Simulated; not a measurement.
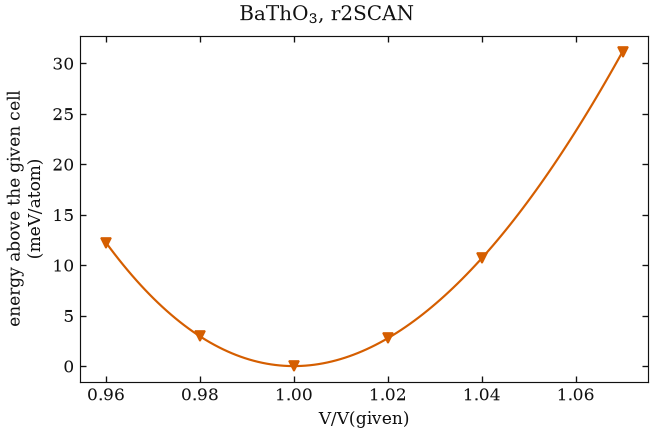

The plot gives the computed energy above the given cell against V/V(given) for BaThO₃, space group Pm-3m (No. 221) (cell built by us, not taken from a database).

The given structure:
```cif
data_structure
_symmetry_space_group_name_H-M 'P 1'
_symmetry_Int_Tables_number 1
_cell_length_a 4.5744
_cell_length_b 4.5744
_cell_length_c 4.5744
_cell_angle_alpha 90.000
_cell_angle_beta 90.000
_cell_angle_gamma 90.000
_cell_volume 95.72
loop_
_atom_site_label
_atom_site_type_symbol
_atom_site_fract_x
_atom_site_fract_y
_atom_site_fract_z
_atom_site_occupancy
Ba1 Ba 0.00000 0.00000 0.00000 1
Th1 Th 0.50000 0.50000 0.50000 1
O1 O 0.00000 0.50000 0.50000 1
O2 O 0.50000 0.50000 0.00000 1
O3 O 0.50000 0.00000 0.50000 1
```

Method: plane-wave density functional theory, PAW datasets, Gaussian smearing 0.05 eV: equation of state, the given cell scaled in volume with shape and atoms relaxed at each volume (as far as symmetry leaves them free); third-order Birch-Murnaghan fit. Level: r2SCAN, no spin polarisation.

PAW set soft_2; wave cutoff 500 eV; k mesh 6×6×6; symmetry use detected.

V(given) is 19.14 Å³/atom.

From this curve and the settings, what does the calculation give for the pressure and gap on the k mesh at the same points?

The pressure falls from 5.3 GPa at V/V(given) 0.96 to −7.0 GPa at 1.07, and changes sign near 1.00. The gap on the k mesh stays open and runs from 3.498 eV at V/V(given) 0.96 to 3.808 eV at 1.07, with its largest value, 3.833 eV, at 1.04.

```
V/V(given)  pressure (GPa)  gap on the k mesh (eV)
      0.96             5.3                   3.498
      0.98             2.5                   3.597
      1.00             0.0                   3.688
      1.02            -2.3                   3.770
      1.04            -4.3                   3.833
      1.07            -7.0                   3.808
```

Run times: 6 of the runs behind this (r2SCAN single point; inputs of 5 atoms) took 13 to 35 s of wall time each (median 15 s), on 8 threads (processor not recorded). The program was a development build.
